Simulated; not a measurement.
# Run report: Ga96N96, single-point calculation (part 3 of 3)

The same run, continued: Ga96N96 (192 atoms in the cell); DFT, HSE06, PAW, plane waves; cutoff 420 eV, 1×1×1 k-mesh, Fermi–Dirac smearing of 0.01 eV. The structure was built on a prototype by a generator.

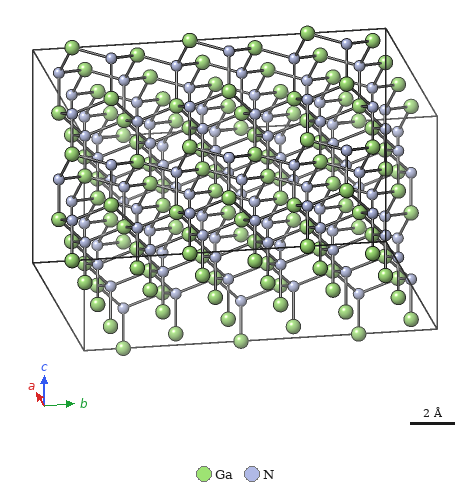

Figure 1. The structure (ball-and-stick view of the cell of the calculation, seen at an oblique angle).

## Output, continued
```
  atom 124  N      0.00000000    -0.00409106     0.01601515
  atom 125  N      0.00000000    -0.00409106     0.01601515
  atom 126  N      0.00000000    -0.00409106     0.01601515
  atom 127  N      0.00000000    -0.00409106     0.01601515
  atom 128  N      0.00000000    -0.00409106     0.01601515
  atom 129  N      0.00000000    -0.00409106     0.01601515
  atom 130  N      0.00000000    -0.00409106     0.01601515
  atom 131  N      0.00000000    -0.00409106     0.01601515
  atom 132  N      0.00000000    -0.00409106     0.01601515
  atom 133  N      0.00000000    -0.00409106     0.01601515
  atom 134  N      0.00000000    -0.00409106     0.01601515
  atom 135  N      0.00000000    -0.00409106     0.01601515
  atom 136  N      0.00000000    -0.00409106     0.01601515
  atom 137  N      0.00000000    -0.00409106     0.01601515
  atom 138  N      0.00000000    -0.00409106     0.01601515
  atom 139  N      0.00000000    -0.00409106     0.01601515
  atom 140  N      0.00000000    -0.00409106     0.01601515
  atom 141  N      0.00000000    -0.00409106     0.01601515
  atom 142  N      0.00000000    -0.00409106     0.01601515
  atom 143  N      0.00000000    -0.00409106     0.01601515
  atom 144  N      0.00000000    -0.00409106     0.01601515
  atom 145  N     -0.00000000     0.00409106     0.01601515
  atom 146  N     -0.00000000     0.00409106     0.01601515
  atom 147  N     -0.00000000     0.00409106     0.01601515
  atom 148  N     -0.00000000     0.00409106     0.01601515
  atom 149  N     -0.00000000     0.00409106     0.01601515
  atom 150  N     -0.00000000     0.00409106     0.01601515
  atom 151  N     -0.00000000     0.00409106     0.01601515
  atom 152  N     -0.00000000     0.00409106     0.01601515
  atom 153  N     -0.00000000     0.00409106     0.01601515
  atom 154  N     -0.00000000     0.00409106     0.01601515
  atom 155  N     -0.00000000     0.00409106     0.01601515
  atom 156  N     -0.00000000     0.00409106     0.01601515
  atom 157  N     -0.00000000     0.00409106     0.01601515
  atom 158  N     -0.00000000     0.00409106     0.01601515
  atom 159  N     -0.00000000     0.00409106     0.01601515
  atom 160  N     -0.00000000     0.00409106     0.01601515
  atom 161  N     -0.00000000     0.00409106     0.01601515
  atom 162  N     -0.00000000     0.00409106     0.01601515
  atom 163  N     -0.00000000     0.00409106     0.01601515
  atom 164  N     -0.00000000     0.00409106     0.01601515
  atom 165  N     -0.00000000     0.00409106     0.01601515
  atom 166  N     -0.00000000     0.00409106     0.01601515
  atom 167  N     -0.00000000     0.00409106     0.01601515
  atom 168  N     -0.00000000     0.00409106     0.01601515
  atom 169  N     -0.00000000     0.00409106     0.01601515
  atom 170  N     -0.00000000     0.00409106     0.01601515
  atom 171  N     -0.00000000     0.00409106     0.01601515
  atom 172  N     -0.00000000     0.00409106     0.01601515
  atom 173  N     -0.00000000     0.00409106     0.01601515
  atom 174  N     -0.00000000     0.00409106     0.01601515
  atom 175  N     -0.00000000     0.00409106     0.01601515
  atom 176  N     -0.00000000     0.00409106     0.01601515
  atom 177  N     -0.00000000     0.00409106     0.01601515
  atom 178  N     -0.00000000     0.00409106     0.01601515
  atom 179  N     -0.00000000     0.00409106     0.01601515
  atom 180  N     -0.00000000     0.00409106     0.01601515
  atom 181  N     -0.00000000     0.00409106     0.01601515
  atom 182  N     -0.00000000     0.00409106     0.01601515
  atom 183  N     -0.00000000     0.00409106     0.01601515
  atom 184  N     -0.00000000     0.00409106     0.01601515
  atom 185  N     -0.00000000     0.00409106     0.01601515
  atom 186  N     -0.00000000     0.00409106     0.01601515
  atom 187  N     -0.00000000     0.00409106     0.01601515
  atom 188  N     -0.00000000     0.00409106     0.01601515
  atom 189  N     -0.00000000     0.00409106     0.01601515
  atom 190  N     -0.00000000     0.00409106     0.01601515
  atom 191  N     -0.00000000     0.00409106     0.01601515
  atom 192  N     -0.00000000     0.00409106     0.01601515
  max |Σ_I F_I| component: 3.26e-4 eV/Å
--- Band table (eV) ---
  k-point 0: bands = ["-8.5829", "-8.3667", "-8.3667", "-8.2575", "-8.2575", "-8.1524", "-8.1524", "-8.1524", "-8.1524", "-8.1504", ... 846 levels left out ..., "8.3857", "8.5885", "8.5885", "8.6742", "8.6742", "8.8936", "8.9342", "8.9347", "12.1420", "13.6879", "13.6879", "14.3631", "14.3631", "14.6238", "14.6238", "14.6288", "14.6288", "14.6571", "14.8619", "14.8619", "14.8619", "14.8619", "14.9623", "14.9623", "14.9623", "14.9623", "14.9623", "14.9623", "14.9623",
      "14.9623", "15.1533", "15.1533", "15.1533", "15.1533", "15.2153", "15.2153", "15.3386", "15.4126", "15.4126", "15.5476", "15.5476", "15.5476", "15.5476", "15.5476", "15.5476", "15.5476", "15.5476", "15.5685", "15.5685", "15.5685", "15.5685", "15.7707", "15.7707", "15.7707", "15.7707", "15.9023", "15.9023", "15.9023", "15.9023", "15.9115", "15.9115", "15.9491", "16.0259", "16.0259", "16.0548", "16.0548", "16.0548", "16.0548", "16.0548",
      "16.0548", "16.0548", "16.0548", "16.0910", "16.0910", "16.0910", "16.0910", "16.1763", "16.1763", "16.1763", "16.1763", "16.1777", "16.1777", "16.2572", "16.2572", "16.2572", "16.2572", "16.3714", "16.3844", "16.3844", "16.3844", "16.3844", "16.4408", "16.4408", "16.4408", "16.4408", "16.4592", "16.4592", "16.4592", "16.4592", "16.7275", "16.7275", "16.7584", "16.7584", "16.7584", "16.7584", "17.0486", "17.0486", "17.2512", "17.2512",
      "17.6165", "17.6165", "17.6165", "17.6165", "17.9484", "17.9484", "17.9484", "17.9484", "18.0229", "18.0229", "18.0549", "18.0549", "18.0549", "18.0549", "18.1449", "18.1449", "18.1449", "18.1449", "18.2164", "18.2164", "18.2164", "18.2164", "18.2200", "18.2200", "18.2740", "18.2740", "18.2740", "18.2740", "18.2740", "18.2740", "18.2740", "18.2740", "18.2943", "18.2943", "18.3070", "18.3070", "18.4111", "18.4111", "18.4111", "18.4111",
      "18.4458", "18.4458", "18.4458", "18.4458", "18.4458", "18.4458", "18.4458", "18.4458", "18.4520", "18.4520", "18.4550", "18.4550", "18.5169", "18.5169", "18.5169", "18.5169", "18.6024", "18.6024", "18.6024", "18.6024", "18.6173", "18.6173", "18.6173", "18.6173", "18.6173", "18.6173", "18.6173", "18.6173", "18.6213", "18.6213", "18.6565", "18.6565", "18.9783", "18.9783", "18.9960", "18.9960", "18.9960", "18.9960", "19.0221", "19.0221",
      "19.1193", "19.1193", "19.3426", "19.3426", "19.3426", "19.3426", "19.4116", "19.4430", "19.4430", "19.6637", "19.6637"]
--- Löwdin populations: 192 sites ---
  site symbol       q [e]
     0     Ga     12.1695
     1     Ga     12.1695
     2     Ga     12.1695
     3     Ga     12.1695
     4     Ga     12.1695
     5     Ga     12.1695
     6     Ga     12.1695
     7     Ga     12.1695
     8     Ga     12.1695
     9     Ga     12.1695
    10     Ga     12.1695
    11     Ga     12.1695
    12     Ga     12.1695
    13     Ga     12.1695
    14     Ga     12.1695
    15     Ga     12.1695
    16     Ga     12.1695
    17     Ga     12.1695
    18     Ga     12.1695
    19     Ga     12.1695
    20     Ga     12.1695
    21     Ga     12.1695
    22     Ga     12.1695
    23     Ga     12.1695
    24     Ga     12.1695
    25     Ga     12.1695
    26     Ga     12.1695
    27     Ga     12.1695
    28     Ga     12.1695
    29     Ga     12.1695
    30     Ga     12.1695
    31     Ga     12.1695
    32     Ga     12.1695
    33     Ga     12.1695
    34     Ga     12.1695
    35     Ga     12.1695
    36     Ga     12.1695
    37     Ga     12.1695
    38     Ga     12.1695
    39     Ga     12.1695
    40     Ga     12.1695
    41     Ga     12.1695
    42     Ga     12.1695
    43     Ga     12.1695
    44     Ga     12.1695
    45     Ga     12.1695
    46     Ga     12.1695
    47     Ga     12.1695
    48     Ga     12.1695
    49     Ga     12.1695
    50     Ga     12.1695
    51     Ga     12.1695
    52     Ga     12.1695
    53     Ga     12.1695
    54     Ga     12.1695
    55     Ga     12.1695
    56     Ga     12.1695
    57     Ga     12.1695
    58     Ga     12.1695
    59     Ga     12.1695
    60     Ga     12.1695
    61     Ga     12.1695
    62     Ga     12.1695
    63     Ga     12.1695
    64     Ga     12.1695
    65     Ga     12.1695
    66     Ga     12.1695
    67     Ga     12.1695
    68     Ga     12.1695
    69     Ga     12.1695
    70     Ga     12.1695
    71     Ga     12.1695
    72     Ga     12.1695
    73     Ga     12.1695
    74     Ga     12.1695
    75     Ga     12.1695
    76     Ga     12.1695
    77     Ga     12.1695
    78     Ga     12.1695
    79     Ga     12.1695
    80     Ga     12.1695
    81     Ga     12.1695
    82     Ga     12.1695
    83     Ga     12.1695
    84     Ga     12.1695
    85     Ga     12.1695
    86     Ga     12.1695
    87     Ga     12.1695
    88     Ga     12.1695
    89     Ga     12.1695
    90     Ga     12.1695
    91     Ga     12.1695
    92     Ga     12.1695
    93     Ga     12.1695
    94     Ga     12.1695
    95     Ga     12.1695
    96      N      5.7890
    97      N      5.7890
    98      N      5.7890
    99      N      5.7890
   100      N      5.7890
   101      N      5.7890
   102      N      5.7890
   103      N      5.7890
   104      N      5.7890
   105      N      5.7890
   106      N      5.7890
   107      N      5.7890
   108      N      5.7890
   109      N      5.7890
   110      N      5.7890
   111      N      5.7890
   112      N      5.7890
   113      N      5.7890
   114      N      5.7890
   115      N      5.7890
   116      N      5.7890
   117      N      5.7890
   118      N      5.7890
   119      N      5.7890
   120      N      5.7890
   121      N      5.7890
   122      N      5.7890
   123      N      5.7890
   124      N      5.7890
   125      N      5.7890
   126      N      5.7890
   127      N      5.7890
   128      N      5.7890
   129      N      5.7890
   130      N      5.7890
   131      N      5.7890
   132      N      5.7890
   133      N      5.7890
   134      N      5.7890
   135      N      5.7890
   136      N      5.7890
   137      N      5.7890
   138      N      5.7890
   139      N      5.7890
   140      N      5.7890
   141      N      5.7890
   142      N      5.7890
   143      N      5.7890
   144      N      5.7890
   145      N      5.7890
   146      N      5.7890
   147      N      5.7890
   148      N      5.7890
   149      N      5.7890
   150      N      5.7890
   151      N      5.7890
   152      N      5.7890
   153      N      5.7890
   154      N      5.7890
   155      N      5.7890
   156      N      5.7890
   157      N      5.7890
   158      N      5.7890
   159      N      5.7890
   160      N      5.7890
   161      N      5.7890
   162      N      5.7890
   163      N      5.7890
   164      N      5.7890
   165      N      5.7890
   166      N      5.7890
   167      N      5.7890
   168      N      5.7890
   169      N      5.7890
   170      N      5.7890
   171      N      5.7890
   172      N      5.7890
   173      N      5.7890
   174      N      5.7890
   175      N      5.7890
   176      N      5.7890
   177      N      5.7890
   178      N      5.7890
   179      N      5.7890
   180      N      5.7890
   181      N      5.7890
   182      N      5.7890
   183      N      5.7890
   184      N      5.7890
   185      N      5.7890
   186      N      5.7890
   187      N      5.7890
   188      N      5.7890
   189      N      5.7890
   190      N      5.7890
   191      N      5.7890
  spilling = 0.002304 (of n_electrons = 1728.000000)
```

## Summary

| quantity | value |
| --- | --- |
| outcome | converged |
| space group (tolerance 0.01 Å) | P6₃mc (186) |
| electrons treated | 1728 |
| free energy | −400166.5442 eV |
| Fermi energy | 10.542 eV |
| largest force (length of the vector) | 0.017 eV/Å |
| wall time | 5.3 min (CPU time 21 min) |
| peak memory | 13 GiB |

## Remarks

Warnings of the run: the structure was made exactly symmetric. The k-point mesh may be coarse for a cell of this size, so the results may not be converged.
